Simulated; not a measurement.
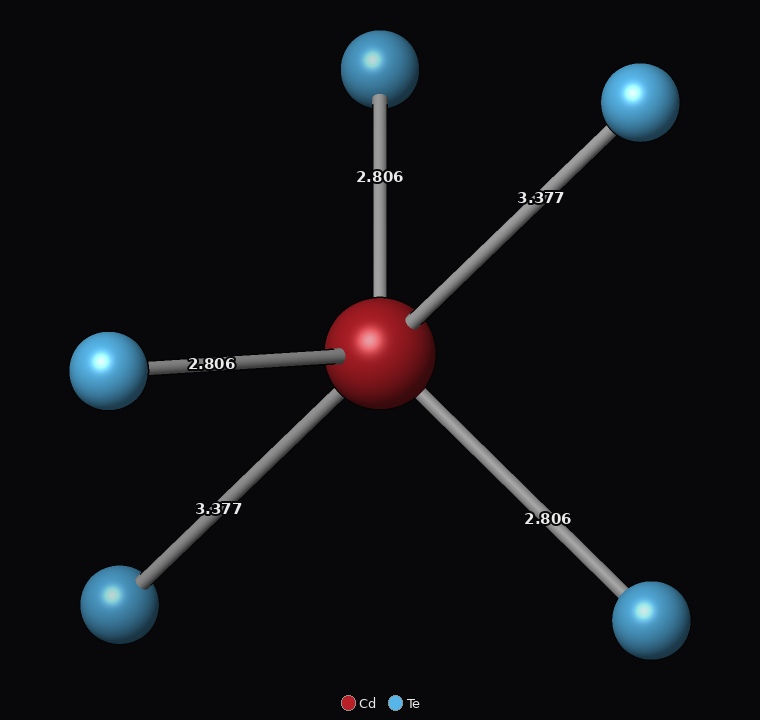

The surroundings of site Cd1 (at 0.333, 0.667, 0.250) in CdTe (P6_3/mmc, No. 194), with bond lengths in Å.

Source of the atomic positions: the end point of a relaxation with DFT, HSE06, plane waves, PAW; the starting structure was generated, so it need not be a known form of this composition.

```xyz
4
Lattice="4.8605 0.0000 0.0000 -2.4303 4.2093 0.0000 0.0000 0.0000 6.7537" Properties=species:S:1:pos:R:3 pbc="T T T"
Cd    0.0000    2.8062    1.6884
Cd    2.4303    1.4031    5.0653
Te    2.4303    1.4031    1.6884
Te    0.0000    2.8062    5.0653
```

Bond valence s = exp((R0 − d)/b), R0 fitted to published crystal structures with b = 0.37 Å; R0 in Å: Cd2+–Te 2.556.

Q: Calculate the bond-valence sum of Cd1 from the bonds drawn.

A: 3 × 0.509 + 2 × 0.109 = 1.74 v.u., against a formal valence of 2: underbonded (bonds long for this ion) by 0.26.

Q: And over the whole structure?

A:
| site | x, y, z | formal valence | bond-valence sum | difference |
| --- | --- | --- | --- | --- |
| Cd1 | 0.333, 0.667, 0.250 | +2 | 1.74 | -0.26 |
| Te1 | 0.667, 0.333, 0.250 | −2 | 1.74 | -0.26 |

These sums include all anions within 5 Å. The global instability index (root mean square of the differences over all atoms) is 0.26 v.u.: above 0.2, which by the usual rule of thumb marks a strained structure, or a parameter that doesn't suit the bond.

The HSE06 relaxation behind this (4 atoms in its input) took 13 min of wall time on 2 threads (processor not recorded). The program was a development build.
